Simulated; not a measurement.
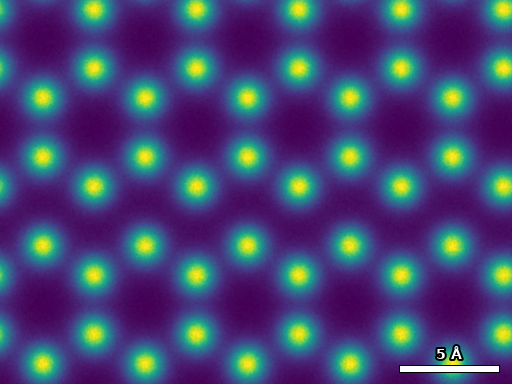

iDPC-like image of YSb (P6_3/mmc, No. 194) along [001]. Simulated as the projected potential of neutral atoms (B = 0.5 Å²) blurred by a 1.15 Å probe, the thin-sample limit of integrated differential phase contrast. Shot noise was added.

One planar defect was built into the perfect crystal by geometry alone, without relaxation. Host structure: the end point of a relaxation at fixed volume with DFT PBEsol, scalar-relativistic, plane waves, PAW; the starting structure was generated, so it need not be a known form of this composition.

Where does the periodic pattern break, and how?

Answer. A planar fault (a stacking fault or antiphase boundary) runs horizontally about 11 Å below the top edge. The part above it is shifted along the boundary by 1/2 of the 5.25 Å repeat of the rows (2.6 Å to the right, the same as to the left); both parts keep the same orientation.

Run time: the PBEsol fixed-volume relaxation behind this (4 atoms in its input) needed 13 s of wall time on 4 threads (processor not recorded). Command: `dft run input.yaml --threads 4 --pin off --max-ram 4096MiB --backend cpu --events-out ev --progress --plain --runs-dir out`. The program was a development build.
